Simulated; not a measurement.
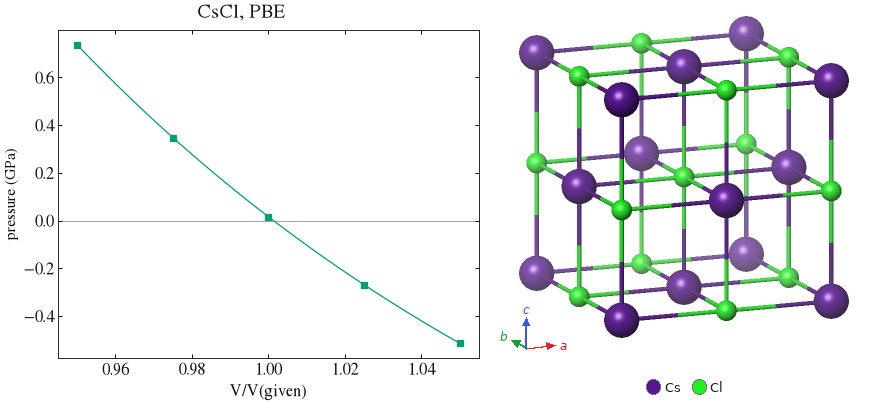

The figure shows the pressure against V/V(given) for CsCl, space group Fm-3m (No. 225) (cell built by us, not taken from a database). The conventional cell is drawn beside the plot.

The given structure:
```
Cs Cl
1.0
     0.00000    3.53692    3.53692
     3.53692    0.00000    3.53692
     3.53692    3.53692    0.00000
Cs Cl
1 1
Direct
  0.00000 0.00000 0.00000
  0.50000 0.50000 0.50000
```

How it was computed, with an electronic-structure code: periodic Kohn-Sham DFT of a crystal at fixed atoms, scaled to the stated factor times the given cell; pressure positive in compression. Level: PBE.

```tsv
setting	value
method	frozen-core PAW
relativity	scalar
k mesh	12×12×12
occupations	Fermi–Dirac
smearing width	0.05 eV
wave cutoff	420 eV
PAW set	soft_2
```

V(given) is 44.25 Å³/atom.

> What does the pressure do across the range?

It falls from 0.736 GPa at V/V(given) 0.950 to −0.514 GPa at 1.050, and changes sign near 1.001.

> What does the calculation give for the volume at zero pressure from a fit of the pressures?

44.3 Å³/atom.

Limits of the calculation: no spin-orbit coupling on heavy atoms.

The computed values:

| V/V(given) | pressure (GPa) |
| --- | --- |
| 0.950 | 0.736 |
| 0.975 | 0.348 |
| 1.000 | 0.016 |
| 1.025 | −0.269 |
| 1.050 | −0.514 |

Timing: 5 timed runs behind this (inputs of 2 atoms) took 11 to 27 s of wall time each (median 12 s), on one thread (processor not recorded). Launch command: `dft run input.yaml --threads 1 --pin off --max-ram 2048MiB --backend cpu --events-out ev --progress --plain --runs-dir out`. The program was a development build.
